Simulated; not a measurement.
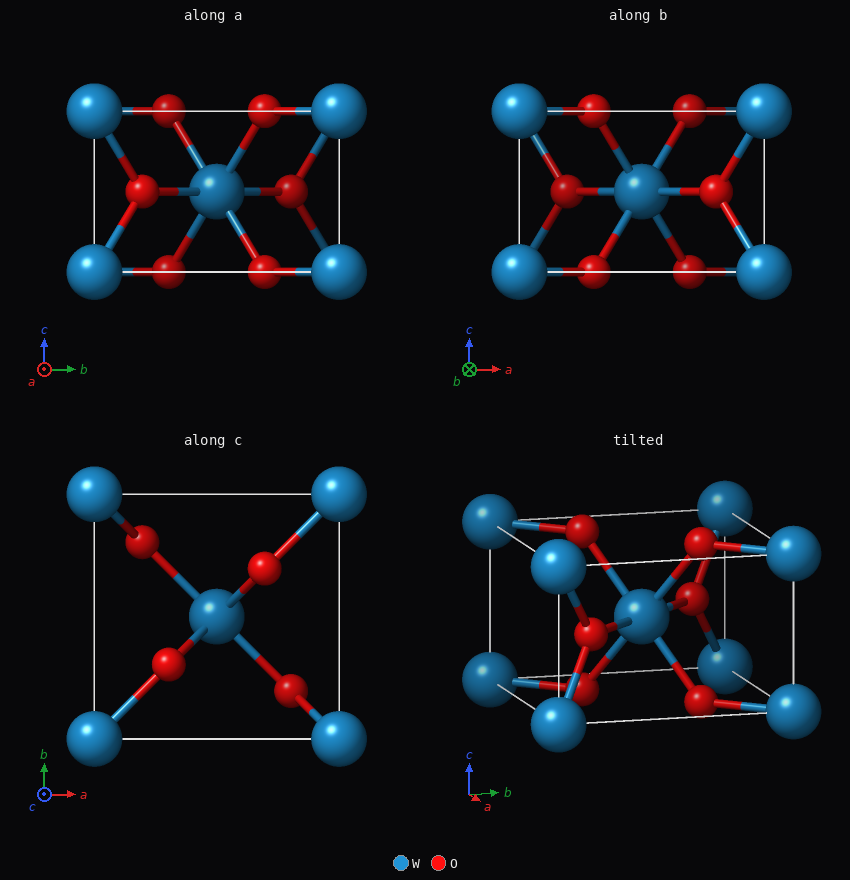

Ball-and-stick drawing of the structure, looking along the a axis, along the b axis, along the c axis and slightly off an axis. The conventional unit cell is outlined; an atom on or near a face, edge or corner is repeated at each equivalent position.

Lattice parameters: a = 4.7792 Å, b = 4.7792 Å, c = 3.1416 Å, α = 90.000°, β = 90.000°, γ = 90.000°.

Q: Reconstruct the structure as a CIF with its space group and independent sites, with free fractional coordinates to two decimals.

A:
```cif
data_structure
_symmetry_space_group_name_H-M 'P 42/m n m'
_symmetry_Int_Tables_number 136
_cell_length_a 4.7792
_cell_length_b 4.7792
_cell_length_c 3.1416
_cell_angle_alpha 90.000
_cell_angle_beta 90.000
_cell_angle_gamma 90.000
_cell_volume 71.76
loop_
_atom_site_label
_atom_site_type_symbol
_atom_site_symmetry_multiplicity
_atom_site_Wyckoff_symbol
_atom_site_fract_x
_atom_site_fract_y
_atom_site_fract_z
_atom_site_occupancy
W1 W 2 a 0.00 0.00 0.00 1
O1 O 4 f 0.30 0.30 0.00 1
```

About the cell: it is a generated cell, made by putting these elements into a known structure type (the compound may or may not exist in this form), and it is unrelaxed. The program was used for an electronic-structure calculation on it.

At this level of theory the cell isn't at rest (stretched, at -5 GPa), so its distances can differ from those at equilibrium, the more so the softer the solid.

Time and hardware: the run behind this (6 atoms in its input) took 1.7 min on one thread (processor not recorded). The program was a development build.
